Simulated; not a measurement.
**Run report: HfTiO4, band-structure calculation (part 2 of 2)**

HfTiO4 (P2₁/m, 12 atoms in the cell); DFT, r2SCAN, plane waves, PAW, no spin polarisation; cutoff 500 eV, 6×8×4 k-mesh, fixed occupations. The structure was built on a prototype by a generator; it need not be a known phase. The geometry comes from this level: r2SCAN.

Geometry of the input (Å; fractional positions):
```
5.2519  0.0000  0.6212
0.0000  3.3865  0.0000
0.8486  0.0000  7.3379
Hf 0.2554  0.2500  0.1682
Hf 0.7446  0.7500  0.8318
O  0.4391  0.2500  0.8753
O  0.5609  0.7500  0.1247
O  0.0601  0.7500  0.1363
O  0.9399  0.2500  0.8637
Ti 0.2786  0.2500  0.6638
Ti 0.7214  0.7500  0.3362
O  0.4127  0.2500  0.3943
O  0.5873  0.7500  0.6057
O  0.1112  0.7500  0.6363
O  0.8888  0.2500  0.3637
```

Output, continued:
```
  k-point 69: bands = ["-50.0182", "-50.0182", "-47.0142", "-47.0142", "-22.2901", "-22.2901", "-22.2217", "-22.2217", "-22.1609", "-22.1609", "-18.4727", "-18.4727", "-18.1589", "-18.1589", "-18.1299", "-18.1299", "-6.2019", "-6.2019", "-5.7013", "-5.7013", "-5.6273", "-5.6273", "-5.3935", "-5.3935", "1.6203", "1.6203", "1.6288", "1.6288", "1.6368", "1.6368", "1.6462", "1.6462", "1.6494", "1.6494", "1.6583", "1.6583", "1.6769", "1.6769", "6.9921", "6.9921", "7.2857", "7.2857", "7.6623", "7.6623", "7.9079", "7.9079", "8.5175", "8.5175", "8.7990", "8.7990", "9.7510", "9.7510", "9.8713", "9.8713", "10.2124", "10.2124", "10.3756", "10.3756", "11.1089", "11.1089", "11.1304", "11.1304", "15.1998", "15.1998", "15.7450", "15.7450", "15.7907", "15.7907", "16.6304"]
```

File rho_z.tsv:
```
# z_ang	rho[e/angstrom^3]
# format = dft-planar-average/11
# lattice	5.251931618	0.000000000	0.621228917
# lattice	0.000000000	3.386451287	0.000000000
# lattice	0.848566498	0.000000000	7.337893604
# sites	12
# site	72	1.484340192	0.846612822	1.393067961
# site	72	4.616157924	2.539838465	6.566054560
# site	8	3.048840658	0.846612822	6.695557909
# site	8	3.051657459	2.539838465	1.263564611
# site	8	0.431145889	2.539838465	1.037573945
# site	8	5.669352227	0.846612822	6.921548576
# site	22	2.026533771	0.846612822	5.044108462
# site	22	4.073964345	2.539838465	2.915014058
# site	8	2.501781419	0.846612822	3.149423236
# site	8	3.598716697	2.539838465	4.809699285
# site	8	1.124007672	2.539838465	4.738105645
# site	8	4.976490444	0.846612822	3.221016876
0.000000	1.809847e-1
0.136793	2.026494e-1
0.273585	2.756927e-1
0.410378	4.262229e-1
0.547170	6.846391e-1
0.683963	1.050987e0
0.820755	1.477300e0
0.957548	1.872153e0
1.094340	2.120052e0
1.231133	2.128052e0
1.367925	1.886931e0
1.504718	1.488307e0
1.641510	1.073188e0
1.778303	7.639308e-1
1.915095	6.254787e-1
2.051888	6.534048e-1
2.188680	7.945427e-1
2.325473	9.814556e-1
2.462265	1.152276e0
2.599058	1.252281e0
2.735850	1.240026e0
2.872643	1.106392e0
3.009435	8.877803e-1
3.146228	6.506807e-1
3.283020	4.527250e-1
3.419813	3.179087e-1
3.556605	2.436192e-1
3.693398	2.206375e-1
3.830190	2.436192e-1
3.966983	3.179087e-1
4.103775	4.527250e-1
4.240568	6.506807e-1
4.377360	8.877803e-1
4.514153	1.106392e0
4.650945	1.240026e0
4.787738	1.252281e0
4.924530	1.152276e0
5.061323	9.814556e-1
5.198115	7.945427e-1
5.334908	6.534048e-1
5.471700	6.254787e-1
5.608493	7.639308e-1
5.745285	1.073188e0
5.882078	1.488307e0
6.018870	1.886931e0
6.155663	2.128052e0
6.292455	2.120052e0
6.429248	1.872153e0
6.566040	1.477300e0
6.702833	1.050987e0
6.839625	6.846391e-1
6.976418	4.262229e-1
7.113210	2.756927e-1
7.250003	2.026494e-1
```

File v_z.tsv:
```
# z_ang	v_es[eV]	v_tot[eV]
# format = dft-planar-average/11
# xc	r2scan
# density_cutoff_ev	2000
# datasets	Hf=:simpson_from_first_knot:soft:shift=0	O=:simpson_from_first_knot:soft:shift=0	Ti=:simpson_from_first_knot:soft:shift=0
# lattice	5.251931618	0.000000000	0.621228917
# lattice	0.000000000	3.386451287	0.000000000
# lattice	0.848566498	0.000000000	7.337893604
# sites	12
# site	72	1.484340192	0.846612822	1.393067961
# site	72	4.616157924	2.539838465	6.566054560
# site	8	3.048840658	0.846612822	6.695557909
# site	8	3.051657459	2.539838465	1.263564611
# site	8	0.431145889	2.539838465	1.037573945
# site	8	5.669352227	0.846612822	6.921548576
# site	22	2.026533771	0.846612822	5.044108462
# site	22	4.073964345	2.539838465	2.915014058
# site	8	2.501781419	0.846612822	3.149423236
# site	8	3.598716697	2.539838465	4.809699285
# site	8	1.124007672	2.539838465	4.738105645
# site	8	4.976490444	0.846612822	3.221016876
0.000000	1.495262e1	6.652014e0
0.136793	1.470144e1	6.107409e0
0.273585	1.359124e1	4.226666e0
0.410378	1.127845e1	7.679800e-1
0.547170	8.462555e0	-3.373484e0
0.683963	5.801681e0	-7.268340e0
0.820755	3.704665e0	-1.030463e1
0.957548	2.496115e0	-1.217801e1
1.094340	2.245260e0	-1.277248e1
1.231133	2.783296e0	-1.215759e1
1.367925	3.827684e0	-1.053020e1
1.504718	5.114102e0	-8.279896e0
1.641510	6.226289e0	-6.228119e0
1.778303	6.662177e0	-5.153204e0
1.915095	6.795426e0	-4.786523e0
2.051888	6.687740e0	-5.041197e0
2.188680	6.147162e0	-5.990229e0
2.325473	5.199973e0	-7.537682e0
2.462265	4.216362e0	-9.101213e0
2.599058	3.681597e0	-9.929940e0
2.735850	3.806145e0	-9.805592e0
2.872643	4.779375e0	-8.494183e0
3.009435	6.578705e0	-5.990911e0
3.146228	9.002929e0	-2.553150e0
3.283020	1.170025e1	1.161324e0
3.419813	1.405520e1	4.445600e0
3.556605	1.553460e1	6.608155e0
3.693398	1.607358e1	7.358383e0
3.830190	1.553460e1	6.608155e0
3.966983	1.405520e1	4.445600e0
4.103775	1.170025e1	1.161324e0
4.240568	9.002929e0	-2.553150e0
4.377360	6.578705e0	-5.990911e0
4.514153	4.779375e0	-8.494183e0
4.650945	3.806145e0	-9.805592e0
4.787738	3.681597e0	-9.929940e0
4.924530	4.216362e0	-9.101213e0
5.061323	5.199973e0	-7.537682e0
5.198115	6.147162e0	-5.990229e0
5.334908	6.687740e0	-5.041197e0
5.471700	6.795426e0	-4.786523e0
5.608493	6.662177e0	-5.153204e0
5.745285	6.226289e0	-6.228119e0
5.882078	5.114102e0	-8.279896e0
6.018870	3.827684e0	-1.053020e1
6.155663	2.783296e0	-1.215759e1
6.292455	2.245260e0	-1.277248e1
6.429248	2.496115e0	-1.217801e1
6.566040	3.704665e0	-1.030463e1
6.702833	5.801681e0	-7.268340e0
6.839625	8.462555e0	-3.373484e0
6.976418	1.127845e1	7.679800e-1
7.113210	1.359124e1	4.226666e0
7.250003	1.470144e1	6.107409e0
```

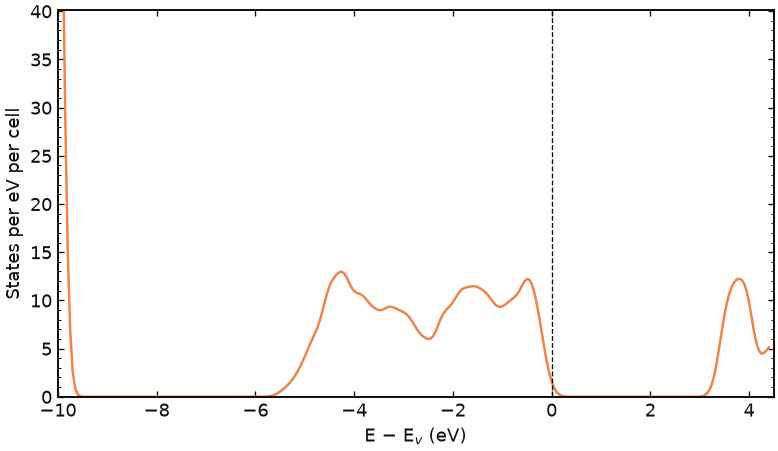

*Density of states (the curve is built from the levels of the k mesh with Gaussians 0.3 eV wide, which also blur the band edges), with energies from the valence-band top.*

There is a gap of 3.29 eV on the k-point mesh. Small ripples come from the finite k-point mesh.

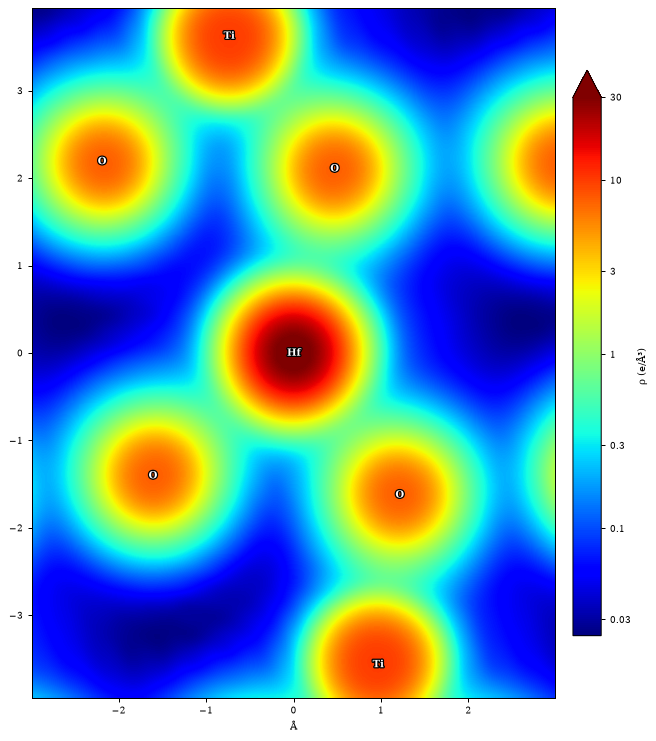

*Valence pseudo-density on the (010) plane of the conventional cell.*

Ti–O (1.94 Å): ρ is about 0.75 e/Å³ halfway. Hf–O (2.03 Å): ρ is about 0.88 e/Å³ halfway. Ti–O (2.04 Å): ρ at the midpoint is about 0.59 e/Å³. Hf–O (2.16 Å): the density is about 0.61 e/Å³ at the midpoint. Away from the nuclei the density in this plane falls to 0.02 e/Å³ at its lowest. In a PAW calculation such maps are meaningful between the atoms, not at the nuclei.

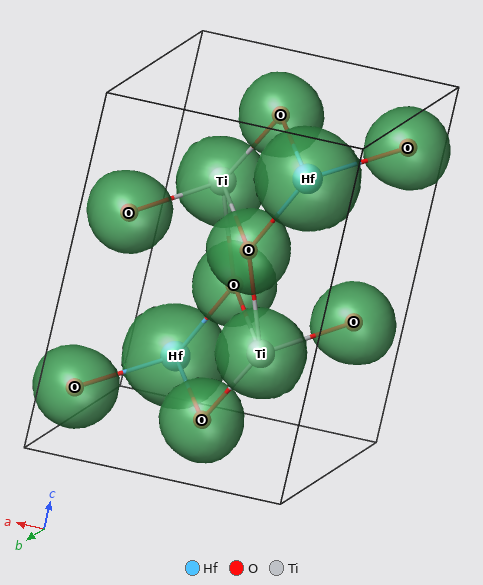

*Isosurface of the valence pseudo-density at 1 e/Å³ (green), seen at an oblique angle. Sticks mark near contacts. The outline is the cell set on symmetry axes.*

At this value the density breaks into separate islands; it holds about 75 % of the electrons treated as valence (semicore included). It is pinched off along the Ti–O (1.94 Å), Hf–O (2.03 Å), Ti–O (2.04 Å) and Hf–O (2.13 Å) contacts. On the grid the lowest density along these lines, outside the cores, is 0.75 e/Å³ (Ti–O, 1.94 Å), 0.84 e/Å³ (Hf–O, 2.03 Å), 0.59 e/Å³ (Ti–O, 2.04 Å) and 0.64 e/Å³ (Hf–O, 2.13 Å).

Key numbers:

```tsv
quantity	value
outcome	converged
space group (tolerance 0.01 Å)	P2₁/m (11)
electrons treated	124
free energy	−41044.6857 eV
Fermi energy	11.690 eV
gap on the k-point mesh	3.29 eV
pressure	0.01 GPa
largest force (length of the vector)	0.003 eV/Å
wall time	43 s (CPU time 57 s)
peak memory	1.6 GiB
```

Remarks:

Spin–orbit coupling is left out, which matters for Hf.

Hardware used: one NVIDIA H100 GPU, with 2 threads of AMD EPYC 7R13 (Zen 3). The host was shared with other jobs. The program was a development build.
